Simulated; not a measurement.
Input of the run:

```
crystal:
  lattice:
    - [-1.9426746194, 1.9426746194, 4.7243730462]
    - [1.9426746194, -1.9426746194, 4.7243730462]
    - [1.9426746194, 1.9426746194, -4.7243730462]
  atoms:
    - { symbol: Lu, position: [0.0, 0.0, 0.0] }
    - { symbol: Ni, position: [0.75, 0.25, 0.5], spin: 0.07 }
    - { symbol: Ni, position: [0.25, 0.75, 0.5], spin: 0.07 }
    - { symbol: Si, position: [0.374623686, 0.374623686, 0.0] }
    - { symbol: Si, position: [0.625376314, 0.625376314, 0.0] }
basis:
  ecutwfc: 500
  ecutrho_ratio: 4
kpoints:
  mp_grid: { grid: [10, 10, 10] }
  band_path:
    path:
      - [[0.0, 0.0, 0.0], [0.0, 0.0, 0.5], [0.25, 0.25, 0.25], [0.0, 0.5, 0.0], [0.0, 0.0, 0.0], [0.5, 0.5, -0.5], [0.2922719, 0.7077281, -0.2922719]]
      - [[-0.2922719, 0.2922719, 0.2922719], [0.0, 0.0, 0.0]]
      - [[0.0, 0.0, 0.5], [-0.0845438, 0.0845438, 0.5]]
      - [[0.5, 0.5, -0.0845438], [0.5, 0.5, -0.5]]
    npoints: 14
hamiltonian:
  xc: r2scan
scf:
  occupations: { method: gaussian, width: 0.05 }
  n_extra_bands: 22
output:
  forces: true
  stress: true
  eigenvalues: true
  populations: true
  hubbard: { sites: [{ species: Lu, l: f }] }
  dos: { projected: true, de: 0.02, nscf_kmesh: { grid: [15, 15, 15] } }
  bader: true
  write_density: true
  write_potential: true
  elf: true
  volumetric_format: npy
magnetization:
  spin_polarized: true
checkpoint:
  read: start.run
  write: ck
  compress: false
  write_wavefunctions: false
  write_every: 100000
```

Launched with:
```bash
dft run input.yaml --threads 4 --pin off --max-ram 8192MiB --backend cpu --events-out ev --progress --plain --runs-dir out
```

What will the band structure and density of states look like? The path is Γ–X–P–N–Γ–M–S|S0–Γ|X–R|G–M.

A metal: 3 spin-up and 3 spin-down bands cross the Fermi level along this path. At Γ the nearest levels lie 0.43 eV below and 1.85 eV above the Fermi level. The density of states at the Fermi level isn't well fixed here: it changes fast, and within 0.3 eV it runs from 1.9 to 4.6 per eV and cell. By projected weight, the states within 0.3 eV of the Fermi level are Ni 3d (55 %), Si 3p (20 %) and Lu 5d (20 %).

Spin-orbit coupling is left out, which matters for Lu.

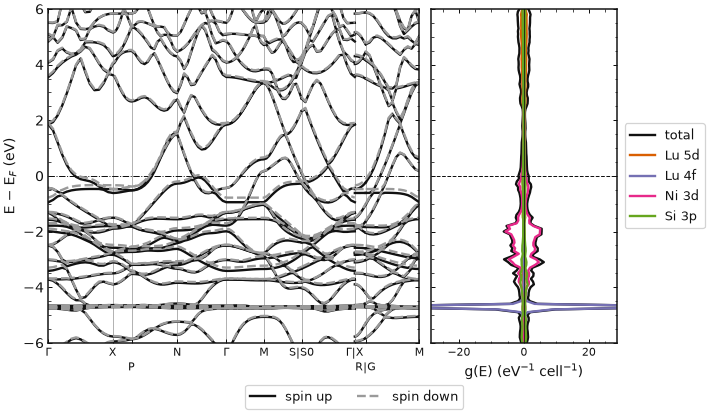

Band structure and density of states. Energies are counted from the Fermi level. The partial curves are projected on Löwdin-orthogonalised atomic shells. Spin-down states are drawn negative.

The calculation behind this (5 atoms in its input, 2 SCF iterations) needed 2 min (wall time) on 4 threads of Arm Neoverse V1, with a peak memory of 1.6 GiB. The host was shared, so the time is rough. The program was a development build.
